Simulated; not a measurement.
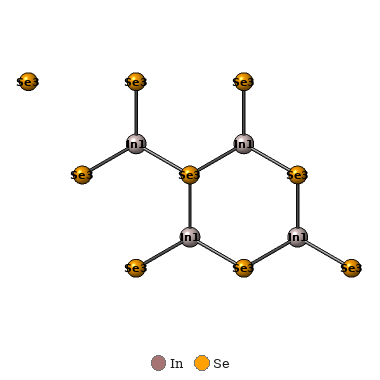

The system is H on a two-dimensional sheet of InSe of the M2X2 type (4 atoms of substrate and one adsorbate in a 1 × 1 cell); the picture shows it without the atoms that are moved over the map. H is moved over the surface cell at a fixed height above a rigid substrate; the origin of the map has the adsorbate above Se3; the height is held at 3.00 Å. Places are given modulo a cell vector. The map is drawn in real space over the plane of the surface. The scan uses a 9 × 9 grid; 15 points were computed and 52 follow by symmetry. At 14 points there is no value. All energies are given in meV relative to the lowest grid point. With one adsorbate in each 1 × 1 cell, its nearest image is 4.0 Å away, so neighbouring adsorbates interact. At a fixed height the lowest place need not be the adsorption site. These are results of an electronic-structure code, DFT PBE+D3(BJ), scalar-relativistic, plane waves, PAW, not measurements. Settings: cutoff 420 eV, k-mesh 9×9×1, gaussian smearing 0.05 eV, spin-polarised.

Range: position of H5 along the first surface vector from 0.000 to 0.889; position of H5 along the second surface vector from 0.000 to 0.889.

Predict the map.

The lowest grid point is at (5/9, 2/9) of the cell vectors [nearest 1 Se at 3.58 Å]. The smooth surface has its minimum beside a grid point that was not computed. The highest grid point, the top site over a surface Se atom, (0/9, 0/9) of the cell vectors, lies 11.5 meV above the lowest. At the lowest point the adsorbate has 1 Se at 3.58 Å as nearest neighbours, at the highest 1 Se at 3.00 Å.

```
second ↓, first →   0/9   1/9  2/9  3/9  4/9  5/9  6/9  7/9   8/9
              8/9  10.4   8.4  5.2    –  0.8    –  5.2  8.4  10.4
              7/9   7.5   5.2  2.4  0.5  0.5  2.4  5.2  7.5   8.4
              6/9   3.9     –  0.5    –  0.5    –  3.9  5.1   5.1
              5/9   1.3   0.8  0.5  0.5  0.8  1.3    –  2.1     –
              4/9   1.3     –  2.4    –  1.3  0.5  0.0  0.0   0.5
              3/9   3.9   5.2  5.2  3.9    –  0.0    –  0.0     –
              2/9   7.5   8.4  7.5  5.1  2.1  0.0  0.0  2.1   5.1
              1/9  10.4  10.4  8.4  5.1    –  0.5    –  5.1   8.4
              0/9  11.5  10.4  7.5  3.9  1.3  1.3  3.9  7.5  10.4
```

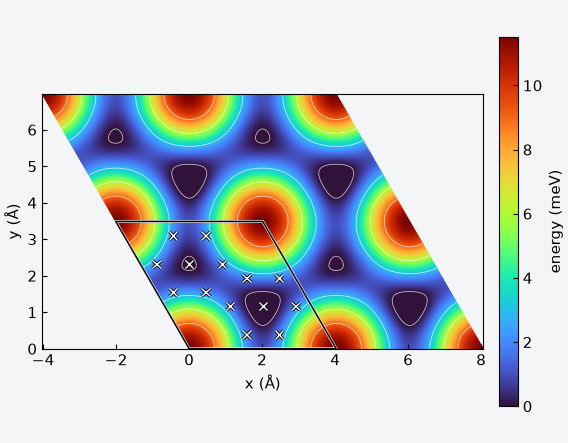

Drawn: a smooth colour map with a few white contour lines, crosses at grid points without a value, the outline of one cell of the 2 × 2 shown. Between grid points the surface is interpolated.

Time for the 15 points that were run: 33 min on 1 thread of Arm Neoverse V2 (shared host).

PAW datasets: the set soft_1.
